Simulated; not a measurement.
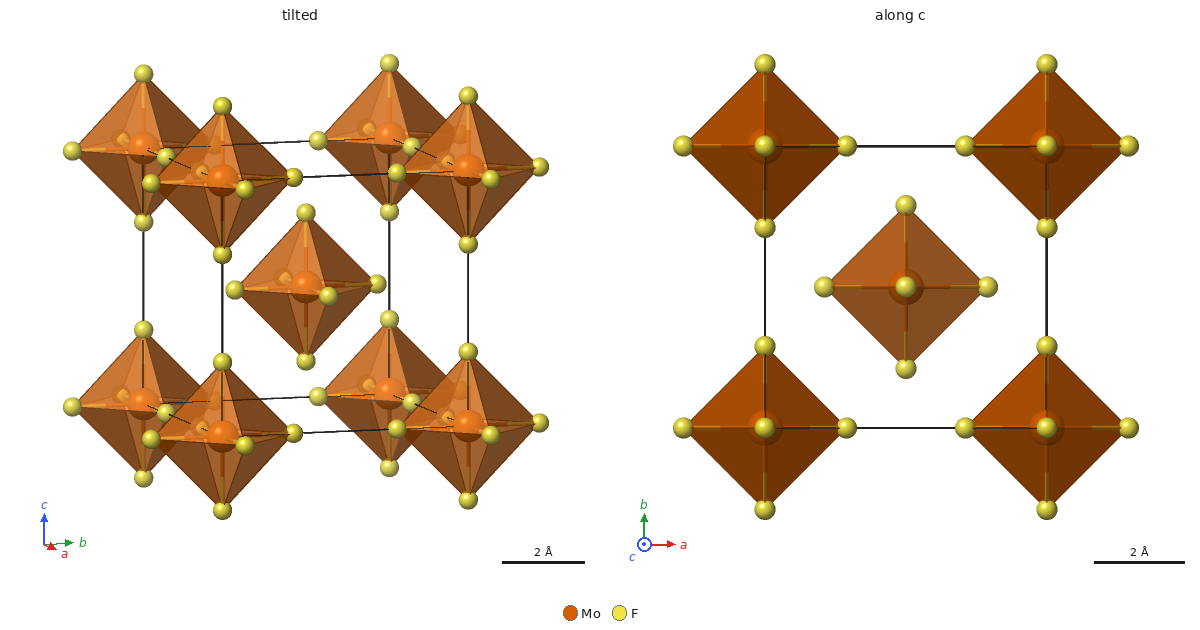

The crystal in a polyhedral representation, seen slightly off an axis and along the c axis. The parallelepiped is the conventional unit cell. A few atoms beyond the faces are included.

MoF6, space group Im-3m (No. 229), a = 6.32 Å, b = 6.32 Å, c = 6.32 Å, α = 90.00°, β = 90.00°, γ = 90.00°.

The calculation used an electronic-structure code, DFT, r2SCAN+rVV10, plane waves, PAW, with plane waves up to 500 eV, k-points about 0.23 Å⁻¹ apart, Fermi-Dirac smearing of 0.03 eV, no spin polarisation.

Q: How large a gap does the method give, if there is one?

A: An insulator at this level, with a gap of 4.72 eV, indirect; the smallest direct gap is 4.81 eV.

Q: Under what pressure is the structure?

A: The computed pressure is 0.0 GPa, close to zero.

The cell started as a structure type filled with these elements by a generator (whether the compound takes this form wasn't checked). Earlier steps of the study, as a rule a relaxation of our own, may have changed the cell and positions, so they can lie some per cent off the listed ones. It went into a calculation with the program.

Timing: the r2SCAN+rVV10 single point behind this (7 atoms in its input) took 6.9 s of wall time on 4 threads of Arm Neoverse V2, with a peak memory of 0.88 GiB. Launch command: `dft run input.yaml --threads 4 --pin off --max-ram 4608MiB --backend cpu --events-out ev --progress --plain --runs-dir out`. The host was shared, and the program was a development build.
